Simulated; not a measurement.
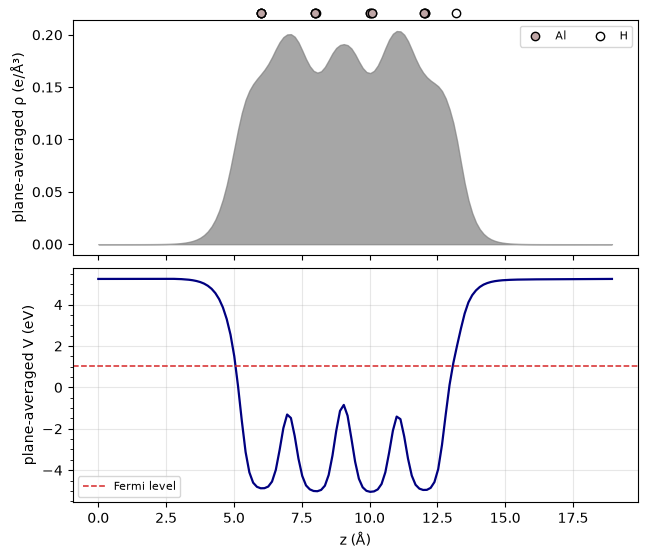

*Al16H (slab). Plane average of the electrostatic potential (local pseudopotential plus Hartree) felt by an electron and of the valence pseudo-density across the slab. Circles mark the heights of the atoms.*

Computed without spin polarisation.

Theory: DFT PBE, scalar-relativistic, plane waves, PAW.

Core electrons are frozen (PAW), and the valence fields are smoothed inside the atomic spheres.

What is the work function?

Answer. The potential is flat in the vacuum, 4.2 eV above the Fermi level; this is the work function, the same on both faces.

How thick is the slab, and how wide the vacuum?

Answer. The outermost nuclei are 7.2 Å apart, in 5 atomic planes; the rest of the cell's height, 11.9 Å, is vacuum.

The PBE relaxation behind this (17 atoms in its input) needed 30 s of wall time on one thread of Intel Xeon 6975P-C (Granite Rapids), with a peak memory of 0.65 GiB. The host was shared, and the program was a development build.
